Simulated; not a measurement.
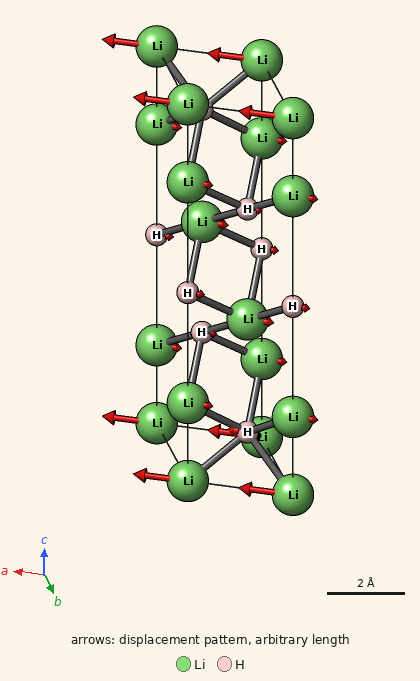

The lowest optical mode of a crystal of LiH (a generated structure), space group P-3m1 (No. 164), at the zone centre. The red arrows give the relative displacements of the atoms. A ball-and-stick model of the cell of the calculation, seen from a free direction.

The calculation used DFT PBE, scalar-relativistic, plane waves, PAW.

Input file:
```yaml
crystal:
  lattice:
    - [2.8118599498, 0.0, 0.0]
    - [-1.4059299749, 2.4351421484, 0.0]
    - [0.0, 0.0, 11.8399742335]
  atoms:
    - { symbol: Li, position: [0.0, 0.0, 0.7929663847] }
    - { symbol: Li, position: [0.0, 0.0, 0.0] }
    - { symbol: Li, position: [0.0, 0.0, 0.2070336153] }
    - { symbol: Li, position: [0.3333333333, 0.6666666667, 0.4023024425] }
    - { symbol: Li, position: [0.6666666667, 0.3333333333, 0.5976975575] }
    - { symbol: H, position: [0.3333333333, 0.6666666667, 0.6954374662] }
    - { symbol: H, position: [0.6666666667, 0.3333333333, 0.8965786158] }
    - { symbol: H, position: [0.3333333333, 0.6666666667, 0.1034213842] }
    - { symbol: H, position: [0.6666666667, 0.3333333333, 0.3045625338] }
    - { symbol: H, position: [0.0, 0.0, 0.5] }
basis:
  ecutwfc: 420
kpoints:
  mp_grid: { grid: [12, 12, 2] }
hamiltonian:
  xc: pbe
scf:
  occupations: { method: fixed }
output:
  eigenvalues: true
phonons:
  method: dfpt
  dielectric: true
  rigid_motions: translations
  eigenvectors: true
  qmesh: [3, 3, 1]
  temperatures: { t_max: 1000, t_step: 100 }
  qpath:
    path:
      - [[0.0, 0.0, 0.0], [0.5, 0.0, 0.0], [0.33333333, 0.33333333, 0.0], [0.0, 0.0, 0.0], [0.0, 0.0, 0.5], [0.5, 0.0, 0.5], [0.33333333, 0.33333333, 0.5], [0.0, 0.0, 0.5]]
      - [[0.5, 0.0, 0.5], [0.5, 0.0, 0.0]]
      - [[0.33333333, 0.33333333, 0.5], [0.33333333, 0.33333333, 0.0]]
    npoints: 8
```

Command:
```bash
dft run input.yaml --threads 1 --pin off --max-ram 2048MiB --backend cpu --events-out ev --progress --plain --runs-dir out
```

Frequencies are those without the non-analytic (LO–TO) term.

**Is this crystal at a minimum with respect to the drawn distortion?**

Yes: this softest mode has a real frequency, and so have all others here. That speaks for this wave vector alone: the rest of the zone isn't judged here. This is the E_u mode (doubly degenerate; one member of the set is drawn) at 104 cm⁻¹, the lowest optical level, infrared-active by symmetry. All motion is along a; atoms of one kind move against one another, with no net shift of any sublattice; the kinetic energy is shared as Li 97 %, H 3 %. Its infrared intensity is 0.048 (D/Å)²/amu for the set.

The PBE phonon run behind this took 10 min on one thread of Arm Neoverse V1, with a peak memory of 0.82 GiB. The host was shared with other jobs. The program was a development build.
